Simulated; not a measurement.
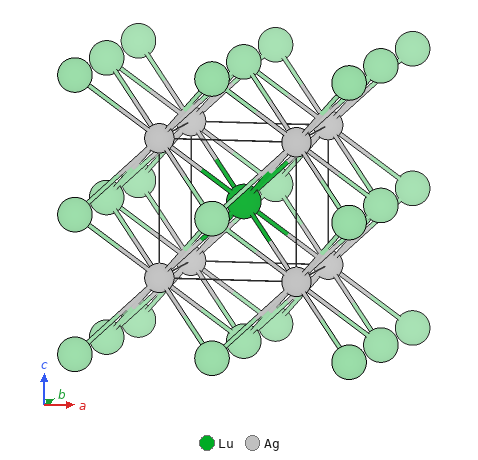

We look at a ball-and-stick model of the crystal slightly off an axis. The lines enclose the conventional unit cell; boundary atoms appear with their images. Every bond is drawn to its end, so some atoms lie outside the box, in fainter colours. Cell: a = 3.63 Å, b = 3.63 Å, c = 3.63 Å, α = 90.00°, β = 90.00°, γ = 90.00°.

The geometry is that of a generated cell, made by putting these elements into a known structure type (the compound may or may not exist in this form), without relaxation. It went into a calculation with the program.

### What structure is drawn here?

Its composition is LuAg. The structure has Pm-3m (No. 221) symmetry and a primitive cubic lattice. The structure type is caesium chloride (CsCl, B2) type. Cell content 1 Lu, 1 Ag; Z = 1. Lu bonds to eight Ag in a cubic arrangement at about 3.1 Å. Around each Ag lie eight Lu in a cubic arrangement at about 3.1 Å. The bonds build a three-dimensional framework.

The calculation used an electronic-structure code, DFT, PAW plane waves, PBEsol, spin-orbit, with 420 eV cutoff, a 9×9×9 sampling of the Brillouin zone, Fermi-Dirac smearing of 0.1 eV, no moments seeded, so the run stays non-magnetic, spinor wavefunctions.

### Does it come out as a metal, or with a gap?

No gap: in this calculation bands cross the Fermi level.

### Predict the Bader charges.

Lu +1.38 e; Ag -1.38 e.

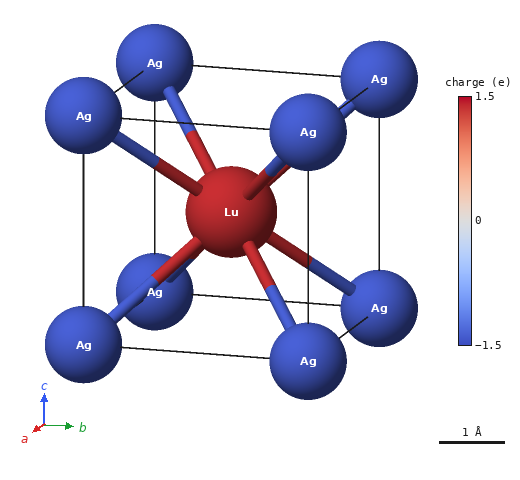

The atoms coloured by those charges. The run's cell of 2 atoms is drawn.

### Can this geometry be taken as optimised?

No. All forces vanish to within 0.01 eV/Å. The pressure is -7.5 GPa, so the cell would contract.

The run behind this (2 atoms in its input) needed 20 s on 2 threads (processor not recorded). The program was a development build.
